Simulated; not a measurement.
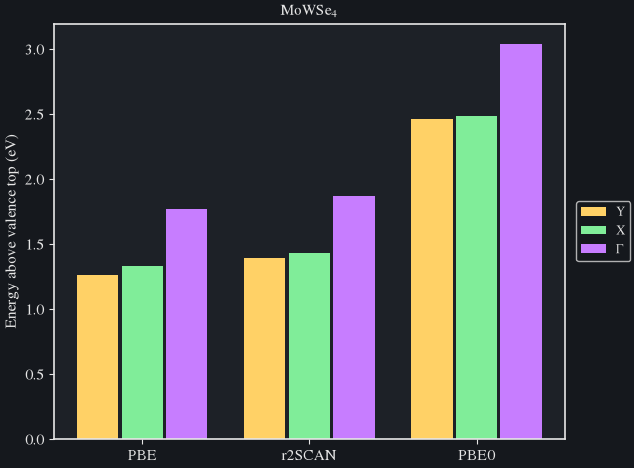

Lowest conduction level at each named k point, counted from the valence-band top at Γ, by several methods on one cell of MoWSe$_{4}$, space group Pmmn, 12 atoms in the cell, relaxed with r2SCAN+rVV10; a = 3.30 Å, b = 13.12 Å, c = 5.72 Å, α = 90.00°, β = 90.00°, γ = 90.00°. All runs are without spin-orbit coupling and carry no moments. In reduced coordinates of the cell that was run, Y is (0, 0, −0.5) and X is (−0.5, 0, 0). The smallest gap lies off these points.

| method | program | Y (eV) | X (eV) | Γ (eV) |
| --- | --- | --- | --- | --- |
| PBE | unnamed code | 1.26 | 1.33 | 1.77 |
| r2SCAN | unnamed code | 1.39 | 1.43 | 1.87 |
| PBE0 | unnamed code | 2.46 | 2.48 | 3.04 |

What does HSE06 give? It was run as: HSE06, built-in PAW set, 4×2×4 k mesh, 420 eV cutoff, fixed occupations.

HSE06 screens off the long-range part of PBE0's exact exchange, so it lies between PBE and PBE0, here 0.67 eV under PBE0 at Y. HSE06 gives 1.79 eV at Y, 1.82 eV at X and 2.36 eV at Γ, which is +0.53 eV from PBE at Y.

Does HSE06 shift these levels rigidly from PBE?

The shifts are +0.53 eV at Y, +0.49 eV at X and +0.59 eV at Γ, and at points that aren't plotted +0.60 eV (Z), +0.55 eV (T), +0.59 eV (S), +0.49 eV (U) and +0.59 eV (R): over the named points that both runs hold, a spread of 0.11 eV on a mean of 0.55 eV, so one shift describes them only roughly.

How do the methods rank at Y?

From low to high: PBE 1.26, r2SCAN 1.39, HSE06 1.79, PBE0 2.46 eV.

Settings. PBE: built-in PAW set, 8×2×4 k mesh, 420 eV cutoff, Fermi-Dirac smearing of 0.02 eV. r2SCAN: built-in PAW set, 8×2×4 k mesh, 500 eV cutoff, fixed occupations. PBE0: built-in PAW set, 4×2×4 k mesh, 420 eV cutoff, fixed occupations.

Spin-orbit coupling is left out, which matters for W, Mo and Se. The cell was built by a generator and needn't be a form met in nature. r2SCAN, HSE06 and PBE0: the PAW data sets were made with another functional. LDA, GGA and most meta-GGA functionals understate gaps. HSE06 and PBE0: the k mesh is coarse, so the values aren't converged, least of all with exact exchange. Over all k points computed the smallest gap is 0.93 eV in PBE, 1.05 eV in r2SCAN, 1.43 eV in HSE06 and 2.07 eV in PBE0, from the valence top at Γ to the conduction bottom at a point off the named ones. In reduced coordinates of the cell that was run, Z is (0, −0.5, 0), T is (0, −0.5, −0.5), S is (−0.5, 0, −0.5), U is (−0.5, −0.5, 0) and R is (−0.5, −0.5, −0.5).

Wall times with 12 atoms in the input: r2SCAN single point, 34 s; PBE band structure, 43 s; HSE06 single point, 4.1 min; PBE0 single point, 4.6 min. They ran on one NVIDIA H100 GPU, with 2 threads of AMD EPYC 7R13 (Zen 3). Each time covers all that its run computed. The hosts were shared, so the times are rough. The program was a development build.
